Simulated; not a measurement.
Consider LaAgSO.

Input file:

```
crystal:
  lattice:
    - [2.0667790118, 1.1932554188, 5.3732562156]
    - [-2.0667790118, 1.1932554188, 5.3732562156]
    - [0.0, -2.3865108376, 5.3732562156]
  atoms:
    - { symbol: La, position: [0.2215812682, 0.2215812682, 0.2215812682] }
    - { symbol: Ag, position: [0.7189025668, 0.7189025668, 0.7189025668] }
    - { symbol: S, position: [0.0231645442, 0.0231645442, 0.0231645442] }
    - { symbol: O, position: [0.5363515808, 0.5363515808, 0.5363515808] }
basis:
  ecutwfc: 420
kpoints:
  mp_grid: { grid: [12, 12, 12] }
hamiltonian:
  xc: pbe
scf:
  occupations: { method: gaussian, width: 0.02 }
output:
  forces: true
  stress: true
  eigenvalues: true
  write_density: true
  write_potential: true
  elf: true
  volumetric_format: npy
relax:
  adjacent_minimum: "off"
  f_tol: 0.01
  max_steps: 80
  cell: { stress_tol: 0.05 }
```

Command:

```sh
dft run input.yaml --threads 1 --pin off --max-ram 2560MiB --backend cpu --events-out ev --progress --plain --runs-dir out
```

Below, planes, directions and counts refer to the conventional cell (a = 4.14 Å, b = 4.14 Å, c = 16.12 Å, α = 90.00°, β = 90.00°, γ = 120.00°).

The fields are those of the relaxed geometry.

Space group R3m; a cell that goes back to a database of computed crystals (as listed there, or changed since), not necessarily the ambient phase; a generated structure, not necessarily the stable one.

Computed with DFT PBE, scalar-relativistic, plane waves, PAW.

Predict the valence pseudo-density and electron localisation function between the atoms.

La–S (3.15 Å): ρ at the midpoint is about 0.16 e/Å³; the ELF peaks at about 0.85 in the valence shell of S, 0.9 Å from its nucleus, and drops to about 0.10 between the two atoms; a closed-shell, largely ionic contact.

Does the calculation give a band gap?

It is gapped, with a Kohn–Sham gap of 0.98 eV at the computed k-points (the band edges may lie off the mesh, which would make the gap smaller).

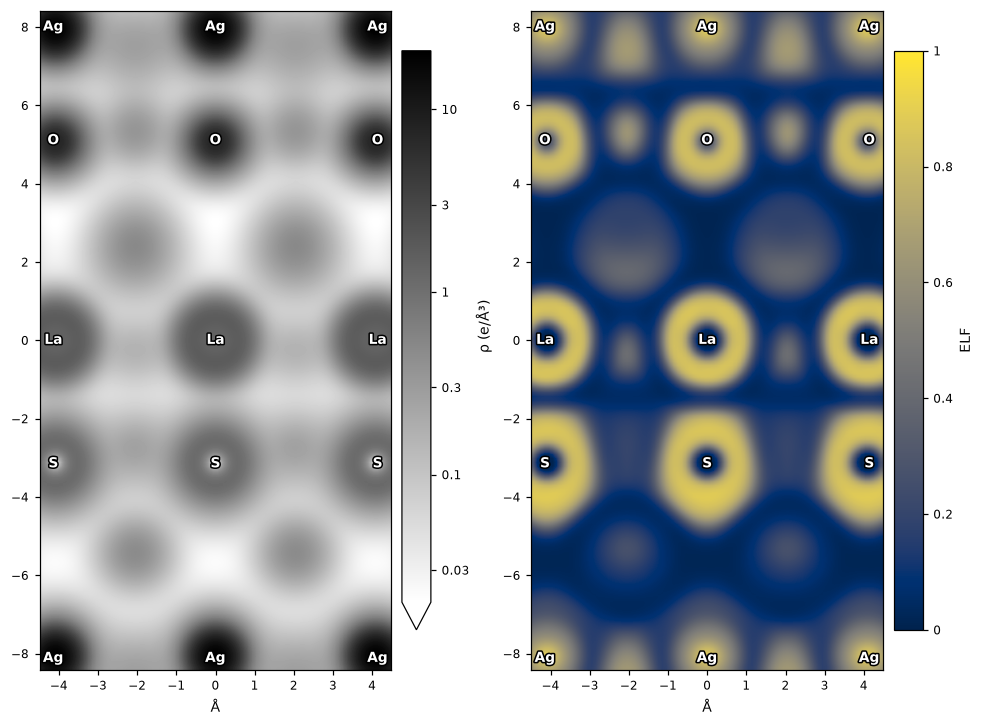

Computed valence pseudo-density and electron localisation function on the (100) plane of the conventional cell, in this order. 

Run time: the PBE cell relaxation behind this (4 atoms in its input) took 6.6 min of wall time on one thread of Arm Neoverse V1, with a peak memory of 0.61 GiB. The host was shared, and the program was a development build.
